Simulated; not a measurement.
PH4I

Input file:

```
crystal:
  lattice:
    - [-3.6566054388, 3.6566054388, 3.9296239128]
    - [3.6566054388, -3.6566054388, 3.9296239128]
    - [3.6566054388, 3.6566054388, -3.9296239128]
  atoms:
    - { symbol: H, position: [0.2340119915, 0.3962918173, 0.8377201742] }
    - { symbol: H, position: [0.1462918173, 0.808571643, 0.6622798258] }
    - { symbol: H, position: [0.558571643, 0.3962918173, 0.1622798258] }
    - { symbol: H, position: [0.1462918173, 0.4840119915, 0.3377201742] }
    - { symbol: H, position: [0.5159880085, 0.8537081827, 0.6622798258] }
    - { symbol: H, position: [0.6037081827, 0.7659880085, 0.1622798258] }
    - { symbol: H, position: [0.191428357, 0.8537081827, 0.3377201742] }
    - { symbol: H, position: [0.6037081827, 0.441428357, 0.8377201742] }
    - { symbol: P, position: [0.25, 0.75, 0.5] }
    - { symbol: P, position: [0.5, 0.5, 0.0] }
    - { symbol: I, position: [0.75, 0.25, 0.5] }
    - { symbol: I, position: [0.0, 0.0, 0.0] }
basis:
  ecutwfc: 420
kpoints:
  mp_grid: { grid: [6, 6, 6] }
hamiltonian:
  xc: pbe
scf:
  occupations: { method: gaussian, width: 0.02 }
output:
  forces: true
  stress: true
  eigenvalues: true
  write_density: true
  write_potential: true
  elf: true
  volumetric_format: npy
relax:
  adjacent_minimum: "off"
  f_tol: 0.01
  max_steps: 80
  cell: { stress_tol: 0.05 }
```

Command:

```sh
dft run input.yaml --threads 1 --pin off --max-ram 2560MiB --backend cpu --events-out ev --progress --plain --runs-dir out
```

Below, planes, directions and counts refer to the conventional cell (a = 7.11 Å, b = 7.11 Å, c = 8.24 Å, α = 90.00°, β = 90.00°, γ = 90.00°).

The fields are those of the run's last geometry, not of the input's.

Space group I4₁/amd; started from the zircon_141 prototype, which need not be the ambient phase.

Theory: DFT PBE, scalar-relativistic, plane waves, PAW.

**Predict the valence pseudo-density and electron localisation function between the atoms.**

P–H (1.44 Å): ρ at the midpoint is about 1.1 e/Å³; the ELF is about 1 at the midpoint: a covalent bond by its length.
I–H (2.67 Å): ρ is about 0.29 e/Å³ halfway; the ELF climbs to about 1 towards the hydrogen, as it does in any bond to H.

**Does the calculation give a band gap?**

It is gapped, with a Kohn–Sham gap of 2.8 eV at the computed k-points, an upper bound to the gap of this method.

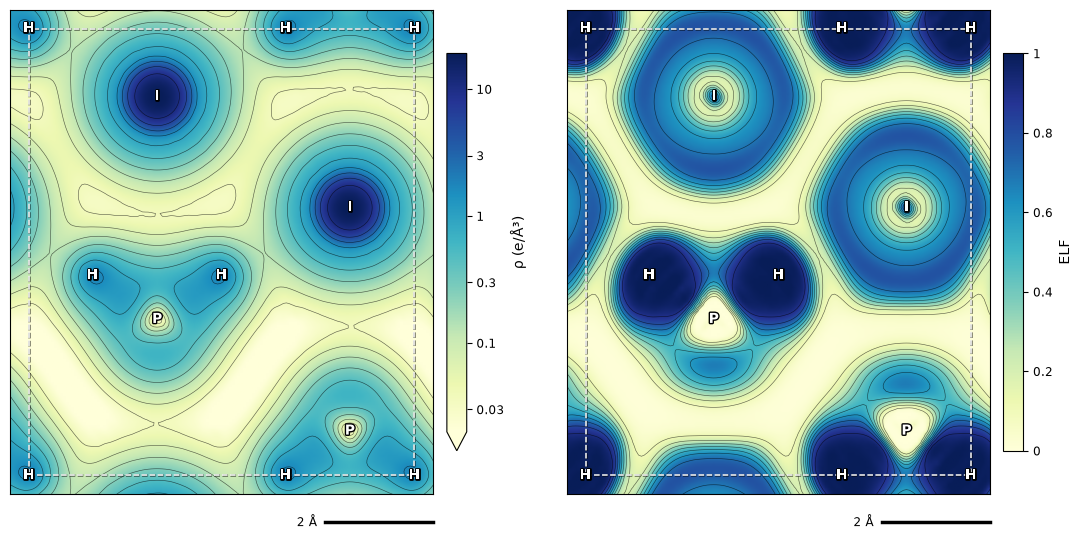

Computed valence pseudo-density and electron localisation function on the (010) plane of the conventional cell, in this order. 

The PBE cell relaxation behind this (12 atoms in its input) took 86 s of wall time on one thread of Arm Neoverse V2, with a peak memory of 0.54 GiB. The host was shared with other jobs. The program was a development build.
